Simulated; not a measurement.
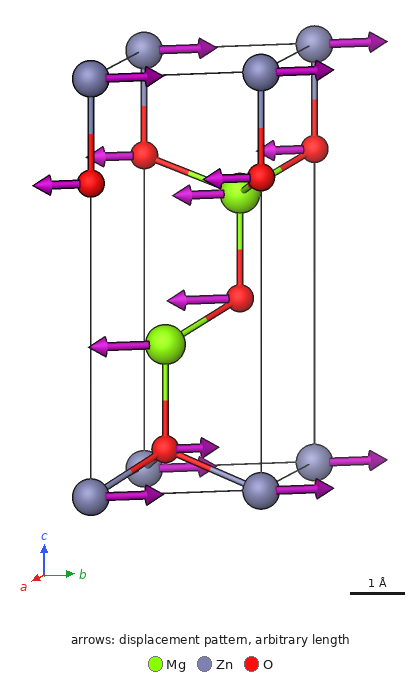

The lowest optical mode of a crystal of Mg₂ZnO₃ (a generated structure), space group P3m1 (No. 156), at the zone centre. Displacements are drawn as purple arrows; their common scale and sign are arbitrary. Style: ball-and-stick. Shown: the cell of the calculation, slightly off an axis.

Theory: DFT PBE, scalar-relativistic, plane waves, PAW. Set-up: plane-wave cutoff 420 eV; k-point mesh 12 × 12 × 4; occupations fixed; no spin polarisation.

Frequencies are those without the non-analytic (LO–TO) term.

Is this crystal at a minimum with respect to the drawn distortion?

Answer. Yes: this softest mode has a real frequency, and so have all others here. That speaks for this wave vector alone: the rest of the zone wasn't checked in this run. This is the E mode (doubly degenerate; one member of the set is drawn) at 2.90 THz, the lowest optical level, infrared- and Raman-active by symmetry. The O (1b) and Mg (1c) and Mg (1b) and O (1a) sublattices move against the Zn and O (1c) sublattices, along b; it mainly bends the Mg–O, O–Zn bonds; the kinetic energy is shared as Zn 44 %, Mg 31 %, O 25 %. Its infrared intensity is 0.031 (D/Å)²/amu for the set.

The PBE phonon run behind this took 6.4 min (wall time) on one thread of Intel Xeon 6975P-C (Granite Rapids), with a peak memory of 1.7 GiB. Command: `dft run input.yaml --threads 1 --pin off --max-ram 2560MiB --backend cpu --events-out ev --progress --plain --runs-dir out`. The host was shared, so the time is rough. The program was a development build.
